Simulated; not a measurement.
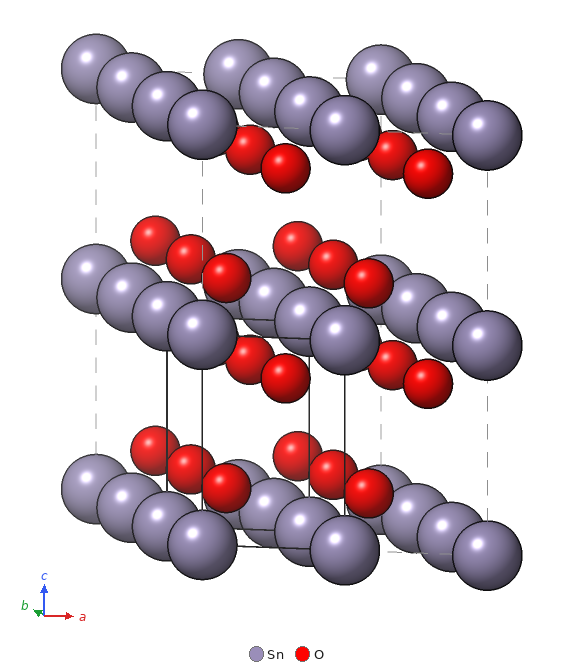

The crystal in a spheres-only representation, seen slightly off an axis. The conventional unit cell (solid box) is repeated to 2×3×2 cells.

SnO2, space group P-3m1 (No. 164), a = 3.22 Å, b = 3.22 Å, c = 4.59 Å, α = 90.00°, β = 90.00°, γ = 120.00°.

Computed with DFT r2SCAN, scalar-relativistic, plane waves, PAW. Settings: plane waves up to 500 eV, k-point mesh 12×12×6, Gaussian smearing of 0.02 eV, no spin polarisation.

Is the electronic structure metallic or gapped?

A semiconductor at this level, with a gap of 2.38 eV on the k-mesh (the true edges may lie between mesh points, so the gap can be somewhat smaller).

The model was built from a structure type filled with these elements by a generator (whether the compound takes this form wasn't checked). Earlier steps of the study may have refined or changed the cell and positions. The program was used for an electronic-structure calculation on it.

Time and hardware: the run behind this (3 atoms in its input, 2 SCF iterations) took 8.8 s on one thread of Arm Neoverse V2, with a peak memory of 0.4 GiB. The host was shared, and the program was a development build.
